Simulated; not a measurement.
# TlCl (rocksalt type): optics runs under varied settings

Aim: run 2 optics inputs for TlCl (rocksalt type) as typed, and read from each log whether it ends well.

Program: an electronic-structure code. Level of theory: plane waves, PAW; the settings change from run to run, as each input shows. These are calculated values, not measurements.

## Step 1: The system as given

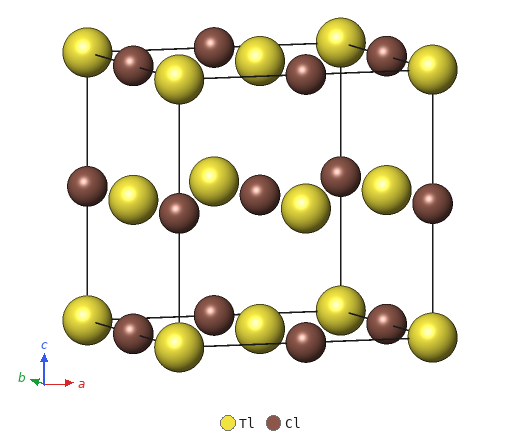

Start, viewed slightly off an axis; thallium yellow, chlorine brown. Atoms on the faces are drawn again on the opposite ones. The cell drawn here is the conventional one.

Structure file:

```
CELL_PARAMETERS angstrom
0.00000 3.21636 3.21636
3.21636 0.00000 3.21636
3.21636 3.21636 0.00000
ATOMIC_POSITIONS crystal
Tl 0.00000 0.00000 0.00000
Cl 0.50000 0.50000 0.50000
```

Cell and atoms come from an earlier r2SCAN relaxation. No run includes spin-orbit coupling, which matters for Tl.

For scale, an earlier run with the standard settings (PBE, 6×6×6, gaussian width 0.1 eV, scissors 0 eV) gave ε∞ 4.82; tallest peak of ε₂: 9.4 at 5.50 eV.

## Step 2: Input 1

Contents of input.yaml:

```yaml
crystal:
  lattice:
    - [0.0, 3.2163560132, 3.2163560132]
    - [3.2163560132, 0.0, 3.2163560132]
    - [3.2163560132, 3.2163560132, 0.0]
  atoms:
    - { symbol: Tl, position: [0.0, 0.0, 0.0] }
    - { symbol: Cl, position: [0.5, 0.5, 0.5] }
kpoints:
  mp_grid: { grid: [6, 6, 6] }
hamiltonian:
  xc: pbesol
scf:
  occupations: { method: fixed }
output:
  optics:
    e_range: [12, 0]
    de: 0.2
    sigma: 0.15
    scissors: 0
    scheme: fermi_dirac
    bands: auto
```

Launch:

```console
$ dft run input.yaml --threads 4 --pin off --max-ram 3686MiB --backend cpu --events-out ev --progress --plain --runs-dir out
```

What it wrote:

```text
Error: invalid value for `output.optics.e_range`: [12, 0] eV must be finite with min < max
```

It took 0.12 s on 4 threads of Arm Neoverse V1, shared host; peak memory 0.1 GiB.

What is wrong: The program refused the input. The photon range runs backwards. Cure: put the lower energy first.

## Step 3: Input 2

Changes to input.yaml since step 2:

```diff
@@ -11,3 +11,3 @@
 hamiltonian:
-  xc: pbesol
+  xc: lda
 scf:
@@ -17,6 +17,6 @@
     e_range: [12, 0]
-    de: 0.2
-    sigma: 0.15
-    scissors: 0
-    scheme: fermi_dirac
+    de: 0.1
+    sigma: 0.25
+    scissors: 1.5
+    scheme: gaussian
     bands: auto
```

Launch:

```console
$ dft run input.yaml --threads 4 --pin off --max-ram 3686MiB --backend cpu --events-out ev --progress --plain --runs-dir out
```

What it wrote:

```text
Error: invalid value for `output.optics.e_range`: [12, 0] eV must be finite with min < max
```

Wall time 0.11 s (4 threads of Arm Neoverse V1, shared host); peak memory 0.11 GiB.

What is wrong: The program refused the input. The photon range runs backwards. Cure: put the lower energy first.

## Step 4: Summary

```tsv
input	settings	ended	fault	time
1	PBEsol, 6×6×6, fermi-dirac width 0.15 eV, scissors 0 eV	refused	the photon range runs backwards	0.12 s
2	LDA, 6×6×6, gaussian width 0.25 eV, scissors 1.5 eV	refused	the photon range runs backwards	0.11 s
```

2 refused. No run passed without a fault or warning, so no result is quoted.
